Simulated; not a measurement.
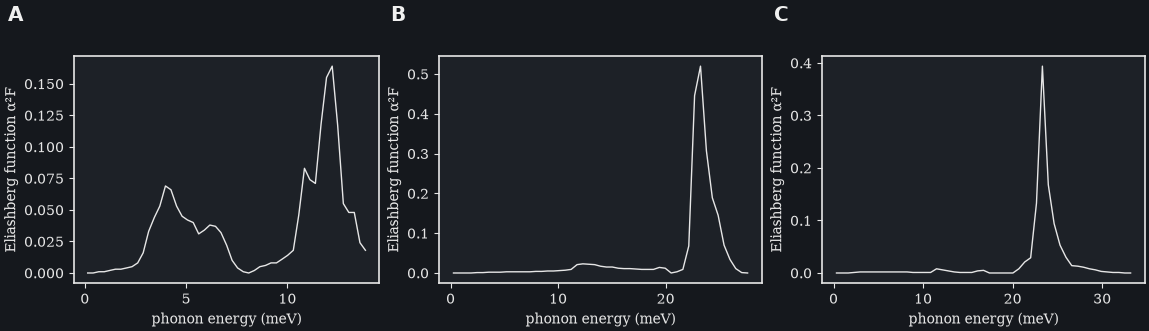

Each panel shows the Eliashberg function α²F against phonon energy for one of these solids: Bi, R-3m (No. 166), 34.4 Å³/atom; LaP, Fm-3m (No. 225), 26.7 Å³/atom; YAs, Fm-3m (No. 225), 23.7 Å³/atom.

Method: plane-wave density functional theory, PAW datasets, Methfessel-Paxton smearing 0.2 eV: Eliashberg function alpha2F from a displaced supercell, averaged over each step of the axis. Level: PBEsol, no spin polarisation.

### Which panel belongs to which solid?

A is Bi (Eliashberg function α²F from 0.000 to 0.164); B is YAs (Eliashberg function α²F from 0.000 to 0.520); C is LaP (Eliashberg function α²F from 0.000 to 0.394).

For Bi, limits of the calculation: no spin-orbit coupling, which matters for these elements; not converged in the fine mesh; small supercell, couplings not converged in it.

For LaP, limits of the calculation: no spin-orbit coupling, which matters for these elements; not converged in the fine mesh; small supercell, couplings not converged in it.

For YAs, limits of the calculation: not converged in the fine mesh; small supercell, couplings not converged in it.

Run times: 3 timed runs behind this (PBEsol phonon) took 13 s to 4.8 min of wall time each, on 8 threads of AMD EPYC 9R45 (Zen 5) or Intel Xeon at 2.5 GHz (Skylake/Cascade Lake). Launch command: `dft run input.yaml --threads 8 --pin off --max-ram 15360MiB --backend cpu --events-out ev --progress --plain --runs-dir out`. The hosts were shared, and the program was a development build.
